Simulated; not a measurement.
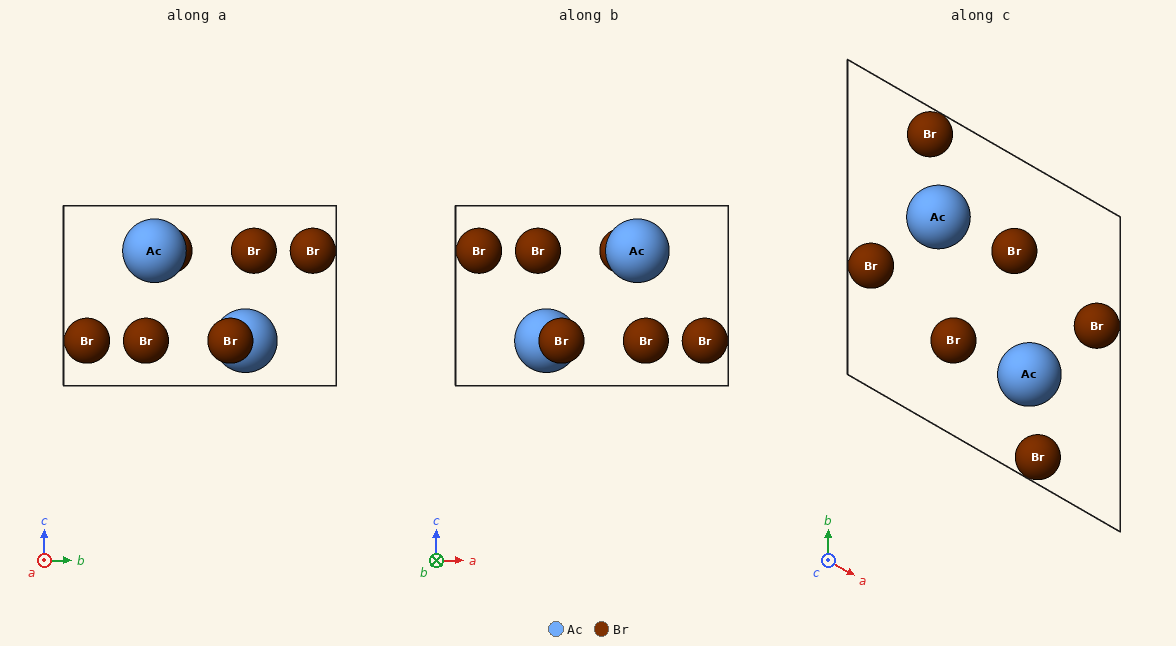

Drawn in the spheres-only manner and seen along the a axis, along the b axis and along the c axis. The edges of the conventional unit cell are marked.

Lattice parameters: a = 8.247 Å, b = 8.247 Å, c = 4.712 Å, α = 90.00°, β = 90.00°, γ = 120.00°.

**From the views, write a table of Wyckoff sites, with free fractional coordinates to two decimals.**

Space group P6_3/m (No. 176).
```tsv
atom	site	x	y	z
Ac	2c	0.3333	0.6667	0.25
Br	6h	0.39	0.30	0.25
```

The cell started as a structure type known for this compound. It was relaxed at fixed volume with the program, DFT PBE, spin-orbit coupling, plane waves, PAW.

Run time: the PBE fixed-volume relaxation with spin-orbit coupling behind this (8 atoms in its input) took 88 s of wall time on 8 threads (processor not recorded). The program was a development build.
